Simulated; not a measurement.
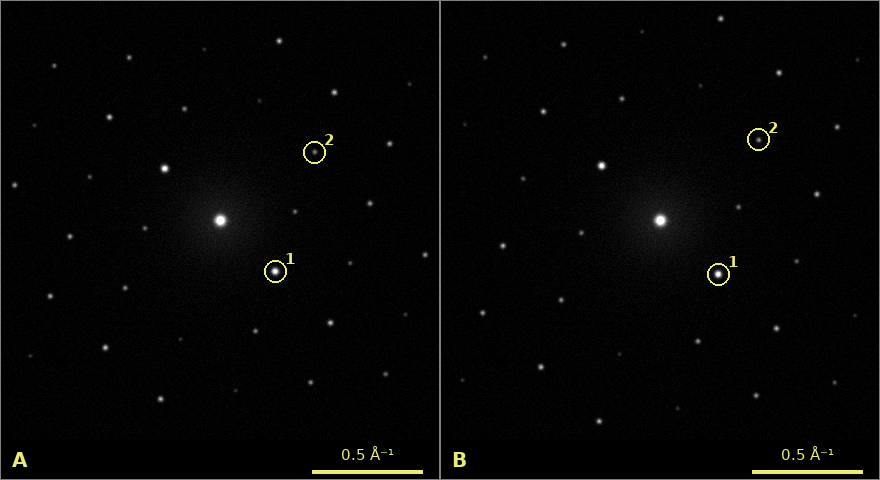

Kinematic electron diffraction patterns (200 kV, B = 0.5 Å², same scale) along [111] of the run's own cell, for the start and the end of one relaxation of Sb2Pt with DFT PBE, scalar-relativistic, plane waves, PAW. k mesh 12×12×6. The start is a generated model structure, and the relaxation ends in the nearest stationary point of its symmetry, not necessarily the ground state. Spot 1 is -1 0 1 and spot 2 is 1 -2 1 in both.

Start structure:

```
CELL_PARAMETERS angstrom
3.60878 0.00000 0.00000
-1.80439 3.12529 0.00000
0.00000 0.00000 5.82171
ATOMIC_POSITIONS crystal
Pt 0.00000 0.00000 0.00000
Sb 0.33333 0.66667 0.25200
Sb 0.66667 0.33333 0.74800
```

Which pattern belongs to the start structure, and which to the relaxed one?

B is the start: its cell gives d(1) = 2.754 Å, d(2) = 1.724 Å and an angle of 82.0°. A is the relaxed structure, with d(1) = 2.904 Å (+5.5 %), d(2) = 1.879 Å (+9.0 %) and 78.6°.

Summarise the relaxation behind the change.

The volume changed by +12.2 % to 24.55 Å³ an atom; with the mean shift removed, the atoms moved by up to 0.07 Å relative to the cell; the space group stayed P-3m1 (No. 164); the free energy fell by 350 meV an atom. Relaxed cell: a = 4.025 Å, b = 4.025 Å, c = 5.249 Å, α = 90.00°, β = 90.00°, γ = 120.00°.

Time and hardware: the PBE cell relaxation behind this (3 atoms in its input) needed 56 s of wall time on 2 threads of Arm Neoverse V2, with a peak memory of 0.47 GiB. The command was `dft run input.yaml --threads 2 --pin off --max-ram 2662MiB --backend cpu --events-out ev --progress --plain --runs-dir out`. The host was shared, and the program was a development build.
